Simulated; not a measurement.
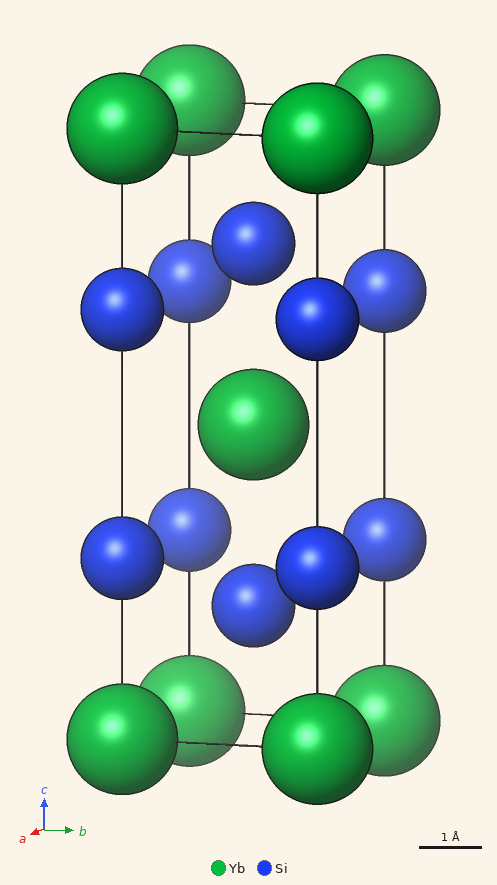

An orthographic spheres-only view of the structure, slightly off an axis. The parallelepiped is the conventional unit cell.

YbSi$_{2}$, space group I4/mmm (No. 139), a = 3.359 Å, b = 3.359 Å, c = 10.046 Å, α = 90.00°, β = 90.00°, γ = 90.00°. The initial geometry was a structure type filled with these elements by a generator (whether the compound takes this form wasn't checked). Earlier steps of the study, as a rule a relaxation of our own, may have changed the cell and positions, so they can lie some per cent off the listed ones. A calculation with the program used it as input.

This one geometry was computed with an electronic-structure code (DFT, plane waves, PAW) at five levels of theory: r2SCAN, LDA, PBE with spin-orbit coupling, PBEsol and PBE.

Which level gives the highest pressure at this volume, and what does that say about its equilibrium volume?

Answer. Highest: PBE with spin-orbit coupling (-0.5 GPa) and PBE (0.0 GPa), which points to the largest equilibrium volume. Lowest, with the smallest volume: LDA (-5.2 GPa). Levels within 0.5 GPa of each other can't be told apart.

How does the band gap change with the level of theory?

Answer. All levels give a metal.

Collect the results in a table.

Answer.
| level | cutoff (eV) | k-mesh of the run's cell | gap (eV) | pressure (GPa) |
| --- | --- | --- | --- | --- |
| r2SCAN | 500 | 14×14×14 | metal | -0.9 |
| LDA | 420 | 14×14×14 | metal | -5.2 |
| PBE with spin-orbit coupling | 420 | 14×14×14 | metal | -0.5 |
| PBEsol | 420 | 14×14×14 | metal | -3.0 |
| PBE | 420 | 14×14×14 | metal | 0.0 |

Gaps are taken on the k-mesh, the band path or extra points of each run.

Wall-clock times with 3 atoms in the input: PBEsol single point, 10 s; LDA single point, 10 s; r2SCAN single point, 34 s; PBE single point, 54 s; PBE single point with spin-orbit coupling, 2.3 min. They ran on 2 threads of Arm Neoverse V2. Launch command: `dft run input.yaml --threads 2 --pin off --max-ram 2662MiB --backend cpu --events-out ev --progress --plain --runs-dir out`. This isn't a like-for-like benchmark. The hosts were shared, and the program was a development build.
